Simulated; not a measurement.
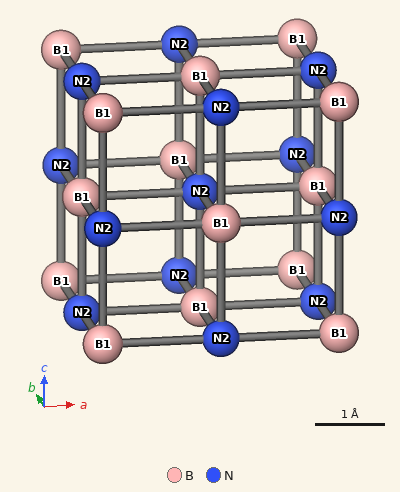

Figure 1. The structure (ball-and-stick view of the cell 4 times as large as that of the calculation, set on its symmetry axes, seen slightly off an axis; atoms are numbered from 1 in the order of the input).

## What a change does: single-point calculation on BN

System: BN (Fm-3m, 2 atoms in the cell).
Method of the first run: DFT, PBE, plane waves, PAW, no spin polarisation.

The structure was built on a prototype by a generator. The geometry comes from this level: PBE. Text and figures count atoms from 1; the logs count them from 0 in places.

### Input file, the first run
```yaml
crystal:
  lattice:
    - [0.0, 1.7517434717, 1.7517434717]
    - [1.7517434717, 0.0, 1.7517434717]
    - [1.7517434717, 1.7517434717, 0.0]
  atoms:
    - { symbol: B, position: [0.0, 0.0, 0.0] }
    - { symbol: "N", position: [0.5, 0.5, 0.5] }
kpoints:
  mp_grid: { grid: [10, 10, 10] }
hamiltonian:
  xc: pbe
scf:
  occupations: { method: fixed }
  n_extra_bands: 4
output:
  forces: true
  stress: true
  eigenvalues: true
```

Command:
```bash
dft run input.yaml --threads 2 --pin off --max-ram 2764MiB --backend cpu --events-out ev --progress --plain --runs-dir out
```

Hardware: 2 threads of Arm Neoverse V1, 24 GiB of memory available, shared host.

### Output, shortened to warnings, some set-up lines, iterations and results (the first run)
```
Basis set: ecut = 420 eV, 181 PW (Γ), exchange–correlation on 36×36×36 points (8 copies of the dense FFT grid, shifted against one another)
Symmetry: 48 space group operations
k-points: 47 of 1000
Initial density: superposition of atomic densities (neutral atoms: chi_scale 0, normalization atom), corrected by the library's trained network
[...]
SCF iter   1: F=—  HF=-538.773706 eV  |F-HF|=—  |Δ(HF+E_count)|=         —  Δρ=1.30e-2  dr2=1.48e-2  ethr=1.77e-3  ⟨swp⟩=3.8  Hψ=2168  notcnv=0  defer=87
SCF iter   2: F=—  HF=-538.770717 eV  |F-HF|=—  |Δ(HF+E_count)|=   2.99e-3  Δρ=4.45e-3  dr2=1.47e-3  ethr=1.85e-4  ⟨swp⟩=2.4  Hψ=895  notcnv=0  defer=90
SCF iter   3: F=—  HF=-538.770386 eV  |F-HF|=—  |Δ(HF+E_count)|=   3.31e-4  Δρ=1.18e-3  dr2=4.67e-5  ethr=1.83e-5  ⟨swp⟩=2.7  Hψ=613  notcnv=0  defer=90
SCF iter   4: F=—  HF=-538.770528 eV  |F-HF|=—  |Δ(HF+E_count)|=   1.42e-4  Δρ=7.56e-5  dr2=3.48e-7  ethr=5.83e-7  ⟨swp⟩=2.0  Hψ=606  notcnv=0  defer=50
SCF iter   5: F=-538.770528 eV  HF=-538.770528 eV  |F-HF|=5.17e-9  |Δ(HF+E_count)|=   1.94e-7  Δρ=8.47e-6  dr2=1.48e-9  ethr=4.35e-9  ⟨swp⟩=2.7  Hψ=582  notcnv=0  defer=52
SCF iter   6: F=-538.770528 eV  HF=-538.770528 eV  |F-HF|=7.50e-12  |Δ(HF+E_count)|=   5.53e-9  Δρ=4.92e-7  dr2=1.54e-11  ethr=1.85e-11  ⟨swp⟩=3.0  Hψ=1789  notcnv=0
SCF 1 converged in 6 iterations: F = -538.770528 eV  dr2 = 1.54e-11
SCF converged after 6 iterations
Free energy (F): -538.770528 eV
Harris-Foulkes:  -538.770528 eV  (|F-HF|=7.50e-12)
Internal energy: -538.770528 eV  (E = F + TS)
E sigma→0 (E₀):  -538.770528 eV
Fermi energy:    14.314714 eV
--- Per-component energies (eV) ---
  E_band       = 45.957867
  E_kinetic    = 182.894999
  E_local      = -127.272034  (includes V_loc(G=0)·N_el)
  E_nonlocal   = 55.845951
  E_hartree    = 35.976334
  E_xc         = -92.912122
  E_vxc        = -115.712341  (∫ρ·V_xc dr)
  E_paw        = -205.768950  (= ΣΔE_a)
  E_vpaw       = -21.751508  (= ΣTr[D̂ρ^β])
  E_aug_tail   = 0.000095  (compensation charges beyond the density's cutoff)
  E_ewald      = -387.534800
  E_smearing   = -0.000000  (= −TS)
  E_closure    = 0.000000  (closes the sum)
  Σ components = -538.770528   (vs F -538.770528, Δ=0.00e0)
--- Forces (eV/Å), atoms counted from 1 ---
  atom   1  B     -0.00000000     0.00000000     0.00000000
  atom   2  N      0.00000000     0.00000000    -0.00000000
  max |Σ_I F_I| component: 8.15e-30 eV/Å
--- Stress (GPa, compression-positive) ---
       -0.024495      -0.000000       0.000000
        0.000000      -0.024495       0.000000
        0.000000       0.000000      -0.024495
  P = ⅓ Tr σ = -0.0245 GPa (-0.245 kbar)
```

The input of the second run differs as follows (lines with − go, lines with + come):
```diff
-    - [0.0, 1.7517434717, 1.7517434717]
-    - [1.7517434717, 0.0, 1.7517434717]
-    - [1.7517434717, 1.7517434717, 0.0]
+    - [0.0, 1.7159835709, 1.7159835709]
+    - [1.7159835709, 0.0, 1.7159835709]
+    - [1.7159835709, 1.7159835709, 0.0]
```

How does the second run compare with the first run?

With the same functional and potentials, the second run lies 25.3 meV per atom higher. The gap on the mesh goes from 1.27 to 1.75 eV. The pressure goes from −0.02 to 26.46 GPa. The volume per atom goes from 5.38 to 5.05 Å³. The cell is scaled evenly with the atoms at fixed fractional positions, so −ΔP/Δ ln V estimates the bulk modulus midway between the two volumes: about 430 GPa. The number of SCF iterations is the same.

### Output, shortened to warnings, some set-up lines, iterations and results (the second run)
```
Basis set: ecut = 420 eV, 181 PW (Γ), exchange–correlation on 36×36×36 points (8 copies of the dense FFT grid, shifted against one another)
Symmetry: 48 space group operations
k-points: 47 of 1000
Initial density: superposition of atomic densities (neutral atoms: chi_scale 0, normalization atom), corrected by the library's trained network
[...]
SCF iter   1: F=—  HF=-538.724053 eV  |F-HF|=—  |Δ(HF+E_count)|=         —  Δρ=1.55e-2  dr2=1.91e-2  ethr=1.77e-3  ⟨swp⟩=3.9  Hψ=2175  notcnv=0  defer=86
SCF iter   2: F=—  HF=-538.720058 eV  |F-HF|=—  |Δ(HF+E_count)|=   3.99e-3  Δρ=4.56e-3  dr2=1.32e-3  ethr=2.39e-4  ⟨swp⟩=2.3  Hψ=889  notcnv=0  defer=90
SCF iter   3: F=—  HF=-538.719810 eV  |F-HF|=—  |Δ(HF+E_count)|=   2.48e-4  Δρ=1.38e-3  dr2=5.52e-5  ethr=1.65e-5  ⟨swp⟩=2.6  Hψ=618  notcnv=0  defer=91
SCF iter   4: F=—  HF=-538.719983 eV  |F-HF|=—  |Δ(HF+E_count)|=   1.74e-4  Δρ=8.70e-5  dr2=3.19e-7  ethr=6.90e-7  ⟨swp⟩=2.0  Hψ=612  notcnv=0  defer=52
SCF iter   5: F=-538.719984 eV  HF=-538.719984 eV  |F-HF|=5.45e-9  |Δ(HF+E_count)|=   4.24e-7  Δρ=9.06e-6  dr2=1.95e-9  ethr=3.99e-9  ⟨swp⟩=2.3  Hψ=549  notcnv=0  defer=56
SCF iter   6: F=-538.719984 eV  HF=-538.719984 eV  |F-HF|=5.46e-12  |Δ(HF+E_count)|=   6.08e-9  Δρ=5.58e-7  dr2=1.42e-11  ethr=2.44e-11  ⟨swp⟩=3.1  Hψ=1795  notcnv=0
SCF 1 converged in 6 iterations: F = -538.719984 eV  dr2 = 1.42e-11
SCF converged after 6 iterations
Free energy (F): -538.719984 eV
Harris-Foulkes:  -538.719984 eV  (|F-HF|=5.46e-12)
Internal energy: -538.719984 eV  (E = F + TS)
E sigma→0 (E₀):  -538.719984 eV
Fermi energy:    15.476159 eV
--- Per-component energies (eV) ---
  E_band       = 52.327135
  E_kinetic    = 186.839645
  E_local      = -120.706810  (includes V_loc(G=0)·N_el)
  E_nonlocal   = 56.188661
  E_hartree    = 34.577809
  E_xc         = -93.904832
  E_vxc        = -117.025513  (∫ρ·V_xc dr)
  E_paw        = -206.103794  (= ΣΔE_a)
  E_vpaw       = -22.124588  (= ΣTr[D̂ρ^β])
  E_aug_tail   = 0.000093  (compensation charges beyond the density's cutoff)
  E_ewald      = -395.610755
  E_smearing   = -0.000000  (= −TS)
  E_closure    = 0.000000  (closes the sum)
  Σ components = -538.719984   (vs F -538.719984, Δ=0.00e0)
--- Forces (eV/Å), atoms counted from 1 ---
  atom   1  B     -0.00000000     0.00000000    -0.00000000
  atom   2  N      0.00000000    -0.00000000    -0.00000000
  max |Σ_I F_I| component: 7.92e-30 eV/Å
--- Stress (GPa, compression-positive) ---
       26.464369      -0.000000       0.000000
        0.000000      26.464369       0.000000
        0.000000       0.000000      26.464369
  P = ⅓ Tr σ = 26.4644 GPa (264.644 kbar)
```

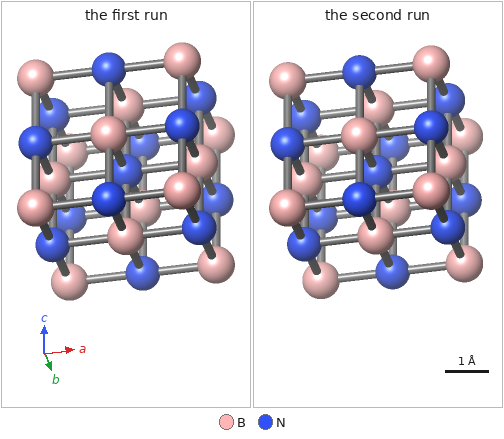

Figure 2. The two input geometries at one scale (ball-and-stick view of the cell 4 times as large as that of the calculation, set on its symmetry axes, seen at an oblique angle). No atom moves by more than 0.005 Å relative to the cell. The volume changes by −6.0 %, with a = b = c 3.503 → 3.432 Å (−2.0 %). Among the contacts that change: B–N 1.752 → 1.716 Å.

### The two runs side by side

| quantity | the first run | the second run |
| --- | --- | --- |
| outcome | converged | converged |
| free energy per atom (eV) | −269.3853 | −269.3600 |
| gap on the mesh (eV) | 1.27 | 1.75 |
| pressure (GPa) | −0.02 | 26.46 |
| volume per atom (Å³) | 5.38 | 5.05 |
| largest force (eV/Å) | 0.000 | 0.000 |
| SCF iterations | 6 | 6 |
| irreducible k-points | 47 | 47 |
| plane waves at Γ | 181 | 181 |

For the second run: The cell is under a pressure of 26 GPa at this level, so it is not at its volume of zero pressure.

Run times: two timed runs behind this (PBE single point; inputs of 2 atoms) needed 0.37 s of wall time each, on 2 threads of Arm Neoverse V1. The machines were shared, so the times are rough. The program was a development build.
